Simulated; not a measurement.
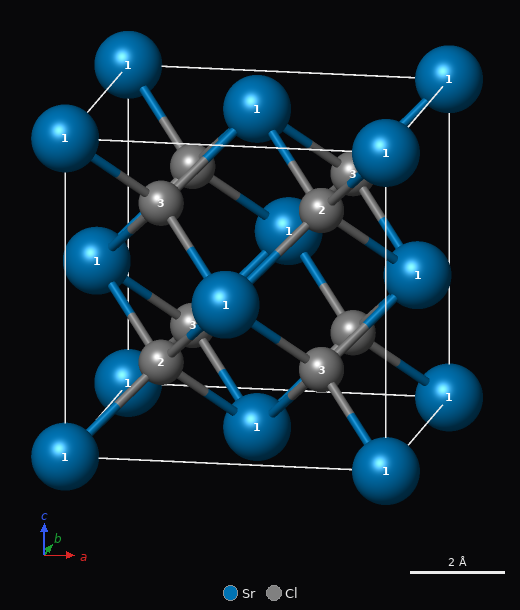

Reference structure: a crystal of SrCl₂ (built on the fluorite type) at its r2SCAN-relaxed geometry. Style: ball-and-stick. Shown: the conventional cell (4 times the calculation's cell), slightly off an axis. Lengths and directions refer to the drawn axes.

Theory: DFT, PBE, plane waves, PAW. (plane-wave cutoff 420 eV; k-point mesh 6 × 6 × 6; occupations fermi dirac; smearing width 0.02 eV; no spin polarisation)

The variant: The cell is strained by −0.8 % along c and +1.5 % across it (volume +2.2 %). The atoms and the free axis were relaxed with r2SCAN under that strain, and this is a single point on that geometry.

**What is the effect?**

The energy changes by less than 1 meV per atom. Pressure: 0.7 GPa before, −0.1 GPa after. The principal stresses (compression positive) are 0.7 GPa along c and −0.5 GPa across it. All forces vanish by symmetry. The band gap goes from 5.31 to 5.12 eV. Near-neighbour distances before and after: Cl–Sr 3.029 → 3.052 Å. The space group (tolerance 0.01 Å) goes from Fm-3m (No. 225) to I4/mmm (No. 139).

Drawn alike, the variant:

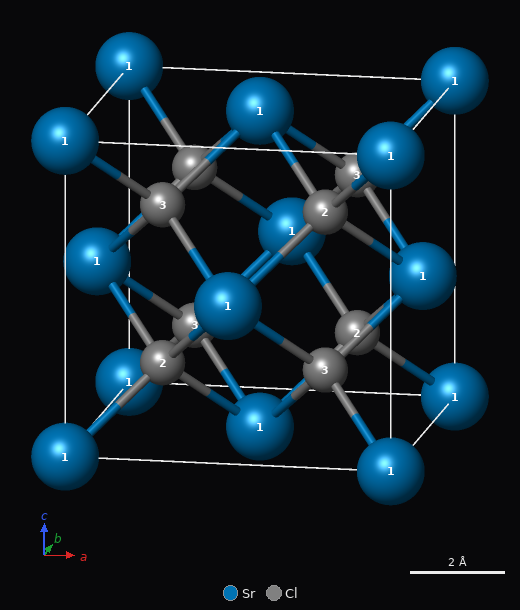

Of two timed runs behind this (PBE single point; inputs of 3 atoms), the shorter took 0.68 s of wall time and the longer 1 s, on 4 threads of Arm Neoverse V2. Launch command: `dft run input.yaml --threads 4 --pin off --max-ram 4608MiB --backend cpu --events-out ev --progress --plain --runs-dir out`. The hosts were shared with other jobs. The program was a development build.
